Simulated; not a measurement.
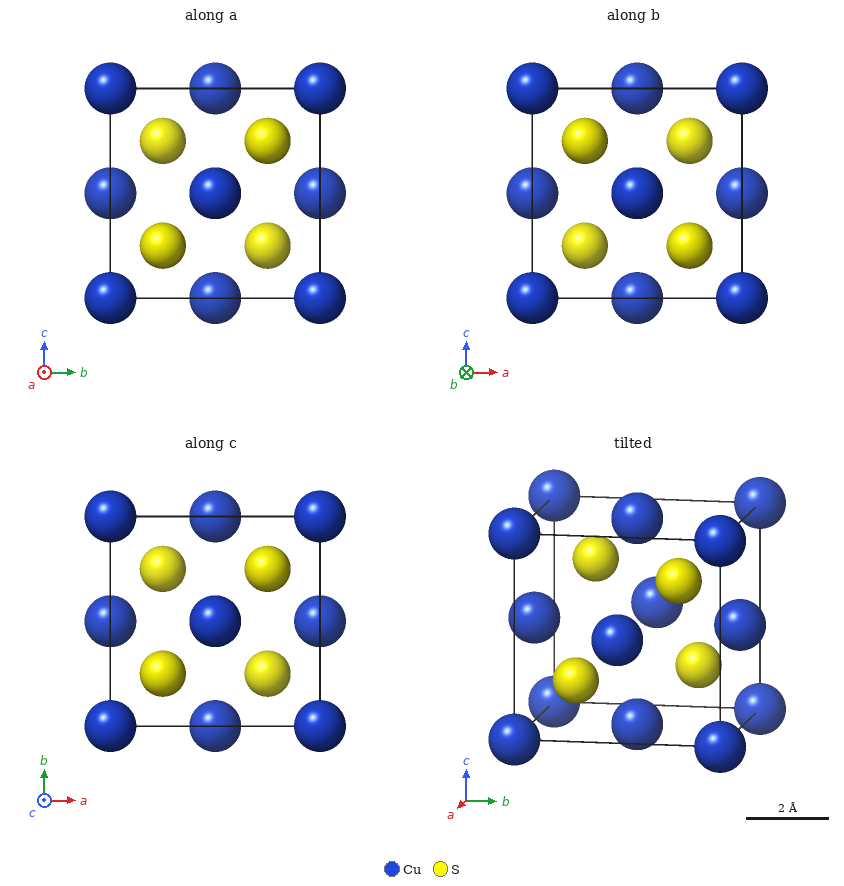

Spheres-only drawing of the structure, looking along the a axis, along the b axis, along the c axis and slightly off an axis. The box is the conventional unit cell; atoms on or close to its faces, edges and corners are drawn wherever they repeat.

Lattice parameters: a = 5.124 Å, b = 5.124 Å, c = 5.124 Å, α = 90.00°, β = 90.00°, γ = 90.00°. Put a along x and b in the xy plane.

Give the structure in the form of a POSCAR file.

```
Cu S
1.0
     5.124    0.000    0.000
     0.000    5.124    0.000
     0.000    0.000    5.124
Cu S
4 4
Direct
  0.0000 0.0000 0.0000
  0.0000 0.5000 0.5000
  0.5000 0.0000 0.5000
  0.5000 0.5000 0.0000
  0.2500 0.2500 0.7500
  0.2500 0.7500 0.2500
  0.7500 0.2500 0.2500
  0.7500 0.7500 0.7500
```

The structure comes from a structure type filled with these elements by a generator (whether the compound takes this form wasn't checked). Earlier steps of the study may have refined or changed the cell and positions. A calculation with the program used it as input.

Cost: the run behind this (2 atoms in its input, 3 SCF iterations) took 7.8 s of wall time on 4 threads (processor not recorded). Launch command: `dft run input.yaml --threads 4 --pin off --max-ram 4096MiB --backend cpu --events-out ev --progress --plain --runs-dir out`. The program was a development build.
